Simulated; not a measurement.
## AlAs: a failed or faulty run and its cure

System: AlAs (F-43m, 2 atoms in the cell).
Method of run 1: DFT, PBEsol, plane waves, PAW.

The structure was built on a prototype by a generator. The geometry comes from this level: r2SCAN. Text and figures count atoms from 1; the logs count them from 0 in places.

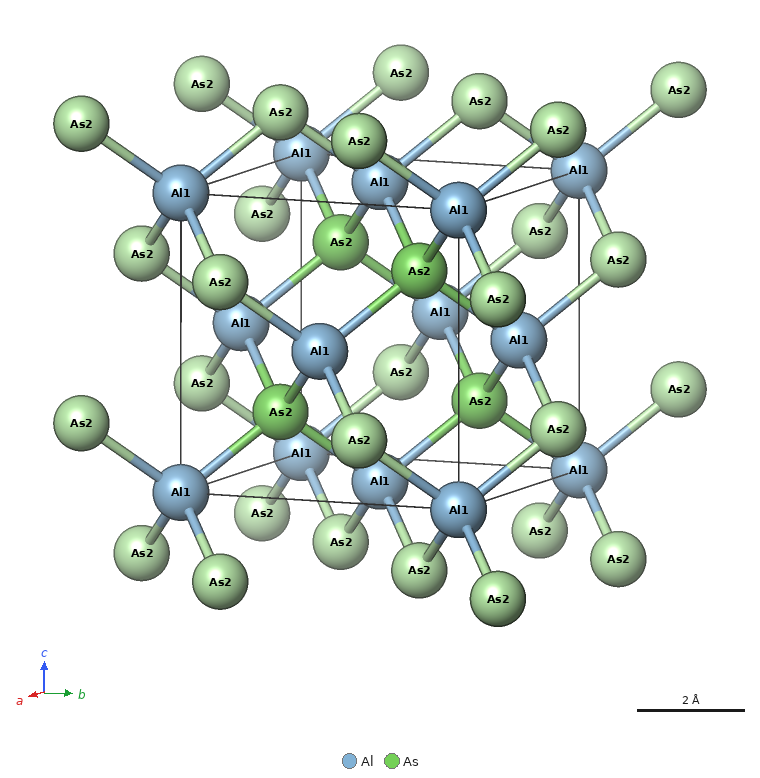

Fig. 1: The structure as given in the input (ball-and-stick view of the cell 4 times as large as that of the calculation, set on its symmetry axes, seen slightly off an axis; neighbours outside the cell are drawn fainter; atoms are numbered from 1 in the order of the input).

**Input file, run 1**
```yaml
crystal:
  lattice:
    - [0.0, 2.8389246378, 2.8389246378]
    - [2.8389246378, 0.0, 2.8389246378]
    - [2.8389246378, 2.8389246378, 0.0]
  atoms:
    - { symbol: Al, position: [0.0, 0.0, 0.0] }
    - { symbol: As, position: [0.25, 0.25, 0.25] }
kpoints:
  mp_grid: { grid: [6, 6, 6] }
hamiltonian:
  xc: pbesol
scf:
  occupations: { method: fixed }
  n_extra_bands: 4
  n_bands: 12
output:
  forces: true
  stress: true
  eigenvalues: true
```

Command:
```bash
dft run input.yaml --threads 4 --pin off --max-ram 3686MiB --backend cpu --events-out ev --progress --plain --runs-dir out
```

Hardware: 4 threads of Arm Neoverse V1, 24 GiB of memory available, shared host.

**Output (run 1)**
```
Error: YAML parse error: error: line 16 column 3: unknown field `n_bands`, expected one of max_iter, algorithm, n_extra_bands, self_checks, convergence, lower_state_search, omitted_lower_state_checks, lower_solution_reach, mixing, occupations, eigensolver, initial_density, exx
  --> <input>:16:3
   |
14 |   occupations: { method: fixed }
15 |   n_extra_bands: 4
16 |   n_bands: 12
   |   ^ unknown field `n_bands`, expected one of max_iter, algorithm, n_extra_bands, self_checks, convergence, lower_state_search, omitted_lower_state_checks, lower_solution_reach, mixing, occupations, eigensolver, initial_density, exx
17 | output:
18 |   forces: true
   |
```

What should be changed in this input?

Some settings of this run were drawn to be unusual or wrong. The program refused the input: “YAML parse error: error: line 16 column 3: unknown field `n_bands`, expected one of max_iter, algorithm, n_extra_bands, self_checks, convergence, lower_state_search, omitted_lower_state_checks, lower_solution_reach, mixing, occupations, eigensolver, initial_density, exx --> <input>:16:3 | 14 | occupations: { method: …”

A run of the same system that converges differs from this input as follows (lines with − go, lines with + come):
```diff
-  n_bands: 12
```

**Output, shortened to warnings, some set-up lines, iterations and results (run 2)**
```
Basis set: ecut = 420 eV, 893 PW (Γ), exchange–correlation on 54×54×54 points (8 copies of the dense FFT grid, shifted against one another)
Symmetry: 24 space group operations
k-points: 16 of 216 (time reversal used)
Initial density: superposition of atomic densities (neutral atoms: chi_scale 0, normalization atom), corrected by the library's trained network
[...]
SCF iter   1: F=—  HF=-5338.432611 eV  |F-HF|=—  |Δ(HF+E_count)|=         —  Δρ=2.50e-3  dr2=5.04e-3  ethr=1.77e-3  ⟨swp⟩=4.8  Hψ=1072  notcnv=0  defer=26
SCF iter   2: F=—  HF=-5338.431011 eV  |F-HF|=—  |Δ(HF+E_count)|=   1.60e-3  Δρ=1.04e-3  dr2=5.06e-4  ethr=2.80e-5  ⟨swp⟩=2.7  Hψ=453  notcnv=0  defer=27
SCF iter   3: F=—  HF=-5338.431011 eV  |F-HF|=—  |Δ(HF+E_count)|=   4.95e-7  Δρ=3.15e-4  dr2=4.40e-5  ethr=2.81e-6  ⟨swp⟩=2.9  Hψ=296  notcnv=0  defer=27
SCF iter   4: F=—  HF=-5338.430990 eV  |F-HF|=—  |Δ(HF+E_count)|=   2.11e-5  Δρ=7.51e-5  dr2=1.43e-6  ethr=2.44e-7  ⟨swp⟩=2.5  Hψ=309  notcnv=0
SCF iter   5: F=—  HF=-5338.430991 eV  |F-HF|=—  |Δ(HF+E_count)|=   7.35e-7  Δρ=9.50e-6  dr2=2.65e-8  ethr=7.93e-9  ⟨swp⟩=2.1  Hψ=344  notcnv=0
SCF iter   6: F=-5338.430991 eV  HF=-5338.430991 eV  |F-HF|=9.00e-9  |Δ(HF+E_count)|=   8.41e-8  Δρ=3.29e-6  dr2=3.40e-9  ethr=1.47e-10  ⟨swp⟩=6.1  Hψ=972  notcnv=0
SCF 1 converged in 6 iterations: F = -5338.430991 eV  dr2 = 3.40e-9
SCF converged after 6 iterations
Free energy (F): -5338.430991 eV
Harris-Foulkes:  -5338.430991 eV  (|F-HF|=9.00e-9)
Internal energy: -5338.430991 eV  (E = F + TS)
E sigma→0 (E₀):  -5338.430991 eV
Fermi energy:    6.180329 eV
--- Per-component energies (eV) ---
  E_band       = -269.937142
  E_kinetic    = 126.534992
  E_local      = -2123.145444  (includes V_loc(G=0)·N_el)
  E_nonlocal   = -657.659485
  E_hartree    = 1132.994299
  E_xc         = -117.911078
  E_vxc        = -108.247130  (∫ρ·V_xc dr)
  E_paw        = -2248.266832  (= ΣΔE_a)
  E_vpaw       = 226.588543  (= ΣTr[D̂ρ^β])
  E_aug_tail   = 0.000006  (compensation charges beyond the density's cutoff)
  E_ewald      = -1451.963017
  E_core_change = 0.985568  (= ΣΔE_core)
  E_smearing   = -0.000000  (= −TS)
  E_closure    = -0.000000  (closes the sum)
  Σ components = -5338.430991   (vs F -5338.430991, Δ=0.00e0)
--- Forces (eV/Å), atoms counted from 1 ---
  atom   1  Al     0.00000000    -0.00000000    -0.00000000
  atom   2  As    -0.00000000    -0.00000000     0.00000000
  max |Σ_I F_I| component: 1.71e-16 eV/Å
--- Stress (GPa, compression-positive) ---
       -0.105923      -0.000000      -0.000000
       -0.000000      -0.105923       0.000000
       -0.000000       0.000000      -0.105923
  P = ⅓ Tr σ = -0.1059 GPa (-1.059 kbar)
```

**The two runs side by side**

| quantity | run 1 | run 2 |
| --- | --- | --- |
| outcome | refused | converged |
| free energy per atom (eV) | – | −2669.2155 |
| gap on the mesh (eV) | – | 1.34 |
| pressure (GPa) | – | −0.11 |
| volume per atom (Å³) | – | 22.88 |
| largest force (eV/Å) | – | 0.000 |
| SCF iterations | – | 6 |
| irreducible k-points | – | 16 |
| plane waves at Γ | – | 893 |
